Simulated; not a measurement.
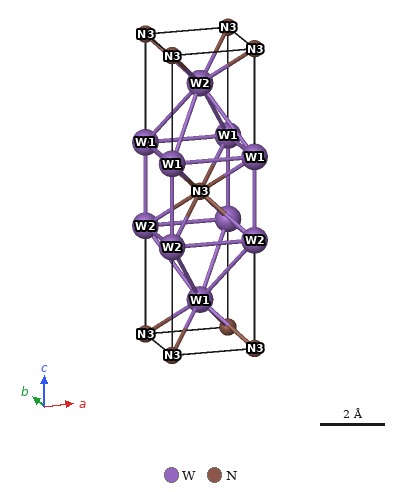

**Figure 1.** The structure as given in the input (ball-and-stick view of the cell 2 times as large as that of the calculation, set on its symmetry axes, seen slightly off an axis; atoms are numbered from 1 in the order of the input).

**Geometry relaxation of W$_{2}$N (part 1 of 2)**

- system: W$_{2}$N (3 atoms in the cell)
- method: DFT PBE, scalar-relativistic, plane waves, PAW, no spin polarisation

The structure was built on a prototype by a generator; it need not be a known phase. It belongs to a series of runs on one base structure; here: CaC2 type (I4/mmm, No. 139). Figures and captions count atoms from 1; the log counts them from 0 in places.

## Output
```
basis.fft_grid_basis auto: the FFT boxes are laid along the combinations [[1, 0, 1], [0, 1, 1], [0, 0, 1]] of the cell's own vectors, 2.725, 2.725 and 5.250 Å long. The dense box has 20×20×36 points. Along the cell's own vectors, as sized, it would have 36×36×36, 3.24 times as many. Of the 16 symmetry operations that the crystal satisfies within crystal.symmetry.tolerance (time reversal apart; of a slab, those that keep its plane) the dense box along the cell's own vectors carries 16, and the one as laid loses 12 of those. basis.fft_grid_basis: typed keeps the cell's own vectors: state it where this run's energies or levels are differenced outside the engine with another run's, or held beside a run that keeps those vectors.
Engine: dft, aarch64-unknown-linux-gnu
Pseudopotentials: kind: paw
Pseudopotential: W, paw, valence charge 14, recommended cutoff 420 eV (normal), W.paw
Pseudopotential: N, paw, valence charge 5, recommended cutoff 420 eV (normal), N.paw
Functional definition: PBE
  parameter kappa = 0.804
  parameter beta = 0.06672455060314922
  exchange = pbe_x(kappa = kappa, mu = beta*pi^2/3)
  correlation = pbe_c(beta = beta)
Crystal: 3 atoms, lattice volume = 36.272 Å³
Basis set: ecut = 420 eV, 701 PW (Γ), FFT grids on a1+a3, a2+a3, a3, exchange–correlation on 40×40×72 points (8 copies of the dense FFT grid, shifted against one another)
Bands: 21, of which v1, the nominal top of the filled ones, is band 17 counted from 1 (16 counted from 0)
Symmetry: 16 space group operations
Space group: I4/mmm (ITA 139), of the structure as read, at distance tolerance 3.3e-5 Å
k-points: 1063 of 13824
Non-local potential: W, projectors of the file, l = 0: 3, l = 1: 2, l = 2: 2, l = 3: 1
Non-local potential: N, projectors of the file, l = 0: 2, l = 1: 2, l = 2: 1
PAW form: soft (Blöchl's): semilocal exchange-correlation on the pseudo side does not see the compensation charge
PAW one-centre angular grid: W, 590 points (default); XC on 64 Gauss nodes
PAW one-centre angular grid: N, 110 points (default); XC on 64 Gauss nodes
Initial density: superposition of atomic densities (neutral atoms: chi_scale 0, normalization atom), corrected by the library's trained network
Initial wavefunctions: pseudopotential atomic-orbital guess
Functional: x = pbe(κ = 0.804, μ = 0.2195149727645171), c = pbe(β = 0.06672455060314922)
SCF iter   1: F=—  HF=-21152.197969 eV  |F-HF|=—  |Δ(HF+E_count)|=         —  Δρ=1.21e-2  dr2=3.87e-2  ethr=1.77e-3  ⟨swp⟩=5.1  Hψ=98781  notcnv=0
preconditioner: auto → Kerker (q_TF=auto, 2.686 Å⁻¹)  [metal: Δε(μ)=0.001 eV  Ē_g=7.718 eV  σ=0.100 eV  W_gap=0.01  n_scr=12 (ndim 8)  ℏωp=25.4 eV  f_vac=0.000  D(μ)=2.77/eV (n_scr^D=32)]
SCF iter   2: F=—  HF=-21152.192535 eV  |F-HF|=—  |Δ(HF+E_count)|=   5.43e-3  Δρ=5.99e-3  dr2=8.41e-3  ethr=1.17e-4  ⟨swp⟩=1.0  Hψ=30829  notcnv=0  defer=2
SCF iter   3: F=—  HF=-21152.191383 eV  |F-HF|=—  |Δ(HF+E_count)|=   1.15e-3  Δρ=1.09e-3  dr2=2.58e-4  ethr=2.55e-5  ⟨swp⟩=2.3  Hψ=30782  notcnv=0  defer=2
SCF iter   4: F=—  HF=-21152.191371 eV  |F-HF|=—  |Δ(HF+E_count)|=   1.22e-5  Δρ=1.47e-4  dr2=5.21e-6  ethr=7.80e-7  ⟨swp⟩=2.0  Hψ=31292  notcnv=0  defer=2
SCF iter   5: F=—  HF=-21152.191389 eV  |F-HF|=—  |Δ(HF+E_count)|=   1.84e-5  Δρ=2.31e-5  dr2=1.43e-7  ethr=1.58e-8  ⟨swp⟩=1.6  Hψ=26329  notcnv=0  defer=2
SCF iter   6: F=-21152.191389 eV  HF=-21152.191389 eV  |F-HF|=1.08e-9  |Δ(HF+E_count)|=   1.22e-8  Δρ=4.35e-6  dr2=4.90e-9  ethr=3.03e-10  ⟨swp⟩=5.5  Hψ=84571  notcnv=0
the search or the solves at the SCF's close seem to have found levels that the self-consistency loop had missed (the run counts 1). By its estimate they hold under 1e-12 electrons; where the run keeps them, the occupations were computed again with them
SCF 1 converged in 6 iterations: F = -21152.191389 eV  dr2 = 4.90e-9
  greatest PAW one-centre occupation: 0.999 electrons in one spin orbital (limit 2), on the W atom at site 1 (counted from 0), in its partial waves of l = 0
relax step   1: F+E_penalty+E_count = -21152.19138920 eV  Δ(F+E_penalty+E_count) = +0.000e0 eV  max|allowed force component| = 1.193e-1 eV/Å  Δτ_max = 0.0000 Å  P = +1.217 GPa  Ω = 36.272 Å³  (6 SCF iters, dr2 threshold 1.00e-7 eV, accepted)
Crystal: 3 atoms, lattice volume = 36.616 Å³
Initial density: handed on by an earlier stage of this run
Initial wavefunctions: those handed on with the density
iter 1 solved again at ethr=2.29e-5 eV; its pass at ethr=3.10e-3 eV (dr2=7.57e-3 eV) is discarded
SCF iter   1: F=—  HF=-21152.189522 eV  |F-HF|=—  |Δ(HF+E_count)|=         —  Δρ=4.04e-3  dr2=7.51e-3  ethr=2.29e-5  ⟨swp⟩=1.1  Hψ=140772  notcnv=0
preconditioner: auto → Kerker (q_TF=auto, 2.681 Å⁻¹)  [metal: Δε(μ)=0.000 eV  Ē_g=7.681 eV  σ=0.100 eV  W_gap=0.00  n_scr=12 (ndim 8)  ℏωp=25.3 eV  f_vac=0.000  D(μ)=3.12/eV (n_scr^D=42)]
SCF iter   2: F=—  HF=-21152.188189 eV  |F-HF|=—  |Δ(HF+E_count)|=   1.33e-3  Δρ=2.26e-3  dr2=2.58e-3  ethr=2.27e-5  ⟨swp⟩=1.0  Hψ=22323  notcnv=0
SCF iter   3: F=—  HF=-21152.187415 eV  |F-HF|=—  |Δ(HF+E_count)|=   7.74e-4  Δρ=3.60e-4  dr2=1.17e-4  ethr=7.81e-6  ⟨swp⟩=2.1  Hψ=27291  notcnv=0
SCF iter   4: F=—  HF=-21152.187409 eV  |F-HF|=—  |Δ(HF+E_count)|=   5.85e-6  Δρ=1.20e-4  dr2=8.83e-6  ethr=3.56e-7  ⟨swp⟩=2.0  Hψ=28184  notcnv=0
iter 5 did not close the SCF: its close was put off for the readings that it lacked (scf_convergence_deferred on its scf_iter line)
SCF iter   5: F=-21152.187408 eV  HF=-21152.187408 eV  |F-HF|=6.08e-8  |Δ(HF+E_count)|=   1.76e-6  Δρ=1.87e-5  dr2=1.30e-7  ethr=2.68e-8  ⟨swp⟩=2.0  Hψ=30269  notcnv=0
SCF iter   6: F=-21152.187408 eV  HF=-21152.187408 eV  |F-HF|=4.04e-9  |Δ(HF+E_count)|=   1.45e-8  Δρ=3.85e-6  dr2=7.18e-9  ethr=3.94e-10  ⟨swp⟩=2.7  Hψ=77962  notcnv=0
SCF 2 converged in 6 iterations: F = -21152.187408 eV  dr2 = 7.18e-9
  greatest PAW one-centre occupation: 1.000 electrons in one spin orbital (limit 2), on the W atom at site 1 (counted from 0), in its partial waves of l = 0
relax step   2: F+E_penalty+E_count = -21152.18740771 eV  Δ(F+E_penalty+E_count) = +3.981e-3 eV  max|allowed force component| = 3.866e-2 eV/Å  Δτ_max = 0.0021 Å  P = -1.678 GPa  Ω = 36.616 Å³  energy of the carried Pulay correction = -6.181e-4 eV  (6 SCF iters, dr2 threshold 3.00e-7 eV, rejected (line search))
Crystal: 3 atoms, lattice volume = 36.402 Å³
iter 1 solved again at ethr=9.34e-6 eV; its pass at ethr=3.10e-3 eV (dr2=3.08e-3 eV) is discarded
SCF iter   1: F=—  HF=-21152.194902 eV  |F-HF|=—  |Δ(HF+E_count)|=         —  Δρ=2.45e-3  dr2=3.18e-3  ethr=9.34e-6  ⟨swp⟩=1.3  Hψ=129964  notcnv=0
preconditioner: auto → Kerker (q_TF=auto, 2.684 Å⁻¹)  [metal: Δε(μ)=0.001 eV  Ē_g=7.700 eV  σ=0.100 eV  W_gap=0.01  n_scr=12 (ndim 8)  ℏωp=25.4 eV  f_vac=0.000  D(μ)=2.96/eV (n_scr^D=34)]
SCF iter   2: F=—  HF=-21152.194405 eV  |F-HF|=—  |Δ(HF+E_count)|=   4.97e-4  Δρ=1.38e-3  dr2=1.15e-3  ethr=9.34e-6  ⟨swp⟩=1.0  Hψ=22323  notcnv=0
SCF iter   3: F=—  HF=-21152.194082 eV  |F-HF|=—  |Δ(HF+E_count)|=   3.23e-4  Δρ=2.29e-4  dr2=5.69e-5  ethr=3.49e-6  ⟨swp⟩=2.0  Hψ=27331  notcnv=0
SCF iter   4: F=—  HF=-21152.194088 eV  |F-HF|=—  |Δ(HF+E_count)|=   6.02e-6  Δρ=8.30e-5  dr2=3.38e-6  ethr=1.72e-7  ⟨swp⟩=2.0  Hψ=28134  notcnv=0
SCF iter   5: F=—  HF=-21152.194088 eV  |F-HF|=—  |Δ(HF+E_count)|=   4.88e-8  Δρ=1.30e-5  dr2=4.62e-8  ethr=1.02e-8  ⟨swp⟩=2.0  Hψ=30453  notcnv=0
SCF iter   6: F=—  HF=-21152.194088 eV  |F-HF|=—  |Δ(HF+E_count)|=   3.18e-9  Δρ=2.55e-6  dr2=3.63e-9  ethr=1.40e-10  ⟨swp⟩=2.4  Hψ=35707  notcnv=0
SCF iter   7: F=—  HF=-21152.194088 eV  |F-HF|=—  |Δ(HF+E_count)|=  5.31e-10  Δρ=4.11e-7  dr2=4.21e-11  ethr=1.10e-11  ⟨swp⟩=2.0  Hψ=30328  notcnv=0
SCF iter   8: F=-21152.194088 eV  HF=-21152.194088 eV  |F-HF|=1.09e-11  |Δ(HF+E_count)|=    0.00e0  Δρ=9.08e-8  dr2=2.31e-12  ethr=1.00e-12  ⟨swp⟩=6.0  Hψ=98036  notcnv=0
SCF 3 converged in 8 iterations: F = -21152.194088 eV  dr2 = 2.31e-12
relax step   3: F+E_penalty+E_count = -21152.19408845 eV  Δ(F+E_penalty+E_count) = -2.699e-3 eV  max|allowed force component| = 6.618e-3 eV/Å  Δτ_max = 0.0017 Å  P = +0.028 GPa  Ω = 36.402 Å³  energy of the carried Pulay correction = -2.342e-4 eV  (8 SCF iters, accepted)
Crystal: 3 atoms, lattice volume = 36.405 Å³
iter 1 solved again at ethr=8.59e-9 eV; its pass at ethr=3.10e-3 eV (dr2=2.83e-6 eV) is discarded
SCF iter   1: F=—  HF=-21152.194075 eV  |F-HF|=—  |Δ(HF+E_count)|=         —  Δρ=1.07e-4  dr2=4.03e-6  ethr=8.59e-9  ⟨swp⟩=2.4  Hψ=127026  notcnv=0
preconditioner: auto → Kerker (q_TF=auto, 2.684 Å⁻¹)  [metal: Δε(μ)=0.002 eV  Ē_g=7.708 eV  σ=0.100 eV  W_gap=0.01  n_scr=12 (ndim 8)  ℏωp=25.4 eV  f_vac=0.000  D(μ)=2.98/eV (n_scr^D=34)]
SCF iter   2: F=—  HF=-21152.194094 eV  |F-HF|=—  |Δ(HF+E_count)|=   1.89e-5  Δρ=5.64e-5  dr2=1.15e-6  ethr=8.59e-9  ⟨swp⟩=2.0  Hψ=27839  notcnv=0
iter 3 did not close the SCF: its close was put off for the readings that it lacked (scf_convergence_deferred on its scf_iter line)
SCF iter   3: F=-21152.194094 eV  HF=-21152.194094 eV  |F-HF|=1.08e-8  |Δ(HF+E_count)|=   3.69e-7  Δρ=8.10e-6  dr2=2.34e-8  ethr=3.49e-9  ⟨swp⟩=2.2  Hψ=29536  notcnv=0
iter 4 did not close the SCF: its close was put off for the readings that it lacked (scf_convergence_deferred on its scf_iter line)
SCF iter   4: F=-21152.194094 eV  HF=-21152.194094 eV  |F-HF|=7.64e-11  |Δ(HF+E_count)|=   6.82e-9  Δρ=1.93e-6  dr2=7.77e-10  ethr=7.11e-11  ⟨swp⟩=2.1  Hψ=30271  notcnv=0
iter 5 did not close the SCF: its close was put off for the readings that it lacked (scf_convergence_deferred on its scf_iter line)
SCF iter   5: F=-21152.194094 eV  HF=-21152.194094 eV  |F-HF|=0.00e0  |Δ(HF+E_count)|=  3.64e-11  Δρ=2.98e-7  dr2=2.19e-11  ethr=2.35e-12  ⟨swp⟩=2.3  Hψ=32686  notcnv=0
SCF iter   6: F=-21152.194094 eV  HF=-21152.194094 eV  |F-HF|=3.64e-12  |Δ(HF+E_count)|=  1.09e-11  Δρ=5.88e-8  dr2=9.05e-13  ethr=1.00e-12  ⟨swp⟩=1.0  Hψ=48936  notcnv=0
SCF 4 converged in 6 iterations: F = -21152.194094 eV  dr2 = 9.05e-13
relax step   4: F+E_penalty+E_count = -21152.19409396 eV  Δ(F+E_penalty+E_count) = -5.504e-6 eV  max|allowed force component| = 1.308e-3 eV/Å  Δτ_max = 0.0001 Å  P = +0.003 GPa  Ω = 36.405 Å³  energy of the carried Pulay correction = -2.391e-4 eV  (6 SCF iters, dr2 threshold 4.06e-8 eV, accepted)
Initial wavefunctions: pseudopotential atomic-orbital guess (no wavefunctions were taken with the density)
iter 1 solved again at ethr=1.94e-8 eV; its pass at ethr=3.10e-3 eV (dr2=6.40e-6 eV) is discarded
SCF iter   1: F=—  HF=-21152.194313 eV  |F-HF|=—  |Δ(HF+E_count)|=         —  Δρ=6.44e-5  dr2=6.91e-8  ethr=1.94e-8  ⟨swp⟩=3.9  Hψ=160037  notcnv=0
SCF iter   2: F=—  HF=-21152.194335 eV  |F-HF|=—  |Δ(HF+E_count)|=   2.15e-5  Δρ=3.30e-5  dr2=1.73e-8  ethr=2.09e-10  ⟨swp⟩=2.1  Hψ=30870  notcnv=0
SCF iter   3: F=—  HF=-21152.194335 eV  |F-HF|=—  |Δ(HF+E_count)|=   5.68e-7  Δρ=1.34e-6  dr2=1.46e-10  ethr=5.24e-11  ⟨swp⟩=2.0  Hψ=29991  notcnv=0
iter 4 did not close the SCF: its close was put off for the readings that it lacked (scf_convergence_deferred on its scf_iter line)
SCF iter   4: F=-21152.194335 eV  HF=-21152.194335 eV  |F-HF|=3.64e-12  |Δ(HF+E_count)|=  3.86e-10  Δρ=1.68e-7  dr2=4.62e-12  ethr=1.00e-12  ⟨swp⟩=2.0  Hψ=29433  notcnv=0
iter 5 did not close the SCF: its close was put off for the readings that it lacked (scf_convergence_deferred on its scf_iter line)
SCF iter   5: F=-21152.194335 eV  HF=-21152.194335 eV  |F-HF|=0.00e0  |Δ(HF+E_count)|=    0.00e0  Δρ=5.01e-8  dr2=3.99e-13  ethr=1.00e-12  ⟨swp⟩=1.0  Hψ=22323  notcnv=0
iter 6 did not close the SCF: its close was put off for the readings that it lacked (scf_convergence_deferred on its scf_iter line)
SCF iter   6: F=-21152.194335 eV  HF=-21152.194335 eV  |F-HF|=0.00e0  |Δ(HF+E_count)|=    0.00e0  Δρ=9.60e-9  dr2=2.48e-14  ethr=1.00e-12  ⟨swp⟩=1.0  Hψ=22323  notcnv=0
iter 7 did not close the SCF: its close was put off for the readings that it lacked (scf_convergence_deferred on its scf_iter line)
SCF iter   7: F=-21152.194335 eV  HF=-21152.194335 eV  |F-HF|=1.82e-11  |Δ(HF+E_count)|=  1.46e-11  Δρ=4.80e-9  dr2=6.51e-15  ethr=1.00e-12  ⟨swp⟩=1.0  Hψ=22323  notcnv=0
SCF iter   8: F=-21152.194335 eV  HF=-21152.194335 eV  |F-HF|=1.09e-11  |Δ(HF+E_count)|=    0.00e0  Δρ=5.87e-10  dr2=1.06e-16  ethr=1.00e-12  ⟨swp⟩=2.8  Hψ=60871  notcnv=0
SCF 5 converged in 8 iterations: F = -21152.194335 eV  dr2 = 1.06e-16
relax step   5: F+E_penalty+E_count = -21152.19433537 eV  Δ(F+E_penalty+E_count) = -2.414e-4 eV  max|allowed force component| = 1.234e-3 eV/Å  Δτ_max = 0.0000 Å  P = +0.011 GPa  Ω = 36.405 Å³  stress off target by 1.49e-2 GPa  SCF on the basis re-selected at this cell (its energy is not comparable with the rows above)  (8 SCF iters)
```

Cost: the PBE cell relaxation behind this (3 atoms in its input) took 2.9 min on one thread of Arm Neoverse V2, with a peak memory of 1.1 GiB. Launch command: `dft run input.yaml --threads 1 --pin off --max-ram 2560MiB --backend cpu --events-out ev --progress --plain --runs-dir out`. The host was shared with other jobs. The program was a development build.
